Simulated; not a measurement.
System: Mo (space group P6/mmm).

Computed with an electronic-structure code: plane-wave DFT, scalar-relativistic PAW made under PBE with cores redone for the functional, no dispersion; the given relaxed cell is scaled uniformly, energy at zero smearing counts from the unscaled cell, pressure at the given Fermi-Dirac smearing is positive in compression. All runs: no spin polarisation.

| setting | value |
| --- | --- |
| wave cutoff | 420 eV |
| smearing width | 0.1 eV |
| k mesh | 9×9×14 |

V(given) differs: LDA 15.34 Å³/atom, BLYP 16.80 Å³/atom, RPBE 16.36 Å³/atom.

What does the calculation give for the energy change per atom against V/V(given), with one curve for each functional? The cases: LDA; BLYP; RPBE.

The fitted equilibrium volumes, smallest first, are LDA 15.34, RPBE 16.35, BLYP 16.78 Å³/atom. The fitted bulk moduli, smallest first, are BLYP 213, RPBE 227, LDA 269 GPa.

LDA:
| V/V(given) | energy change per atom (meV) |
| --- | --- |
| 0.88 | 229 |
| 0.92 | 94 |
| 0.96 | 22 |
| 1.00 | 0 |
| 1.04 | 20 |
| 1.08 | 73 |
| 1.12 | 154 |

BLYP:
| V/V(given) | energy change per atom (meV) |
| --- | --- |
| 0.88 | 198 |
| 0.92 | 81 |
| 0.96 | 18 |
| 1.00 | 0 |
| 1.04 | 18 |
| 1.08 | 64 |
| 1.12 | 134 |

RPBE:
| V/V(given) | energy change per atom (meV) |
| --- | --- |
| 0.88 | 206 |
| 0.92 | 84 |
| 0.96 | 19 |
| 1.00 | 0 |
| 1.04 | 18 |
| 1.08 | 66 |
| 1.12 | 139 |

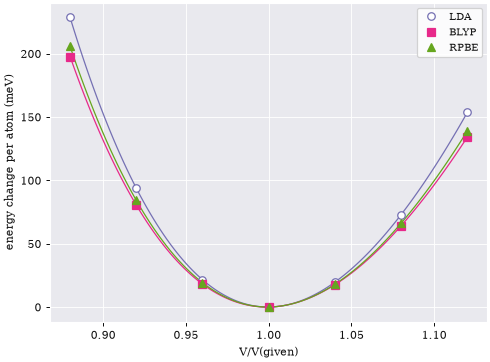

Run times: 21 timed runs behind this (inputs of 3 atoms) took 1.3 to 4.4 s of wall time each (median 2.5 s), on 2 threads of Arm Neoverse V2 (where recorded). Of these: RPBE equation of state (7 runs), 2.3 to 3.5 s each; BLYP equation of state (7 runs), 2.7 to 4.4 s each. This isn't a like-for-like benchmark. Some hosts were shared, and the program was a development build.
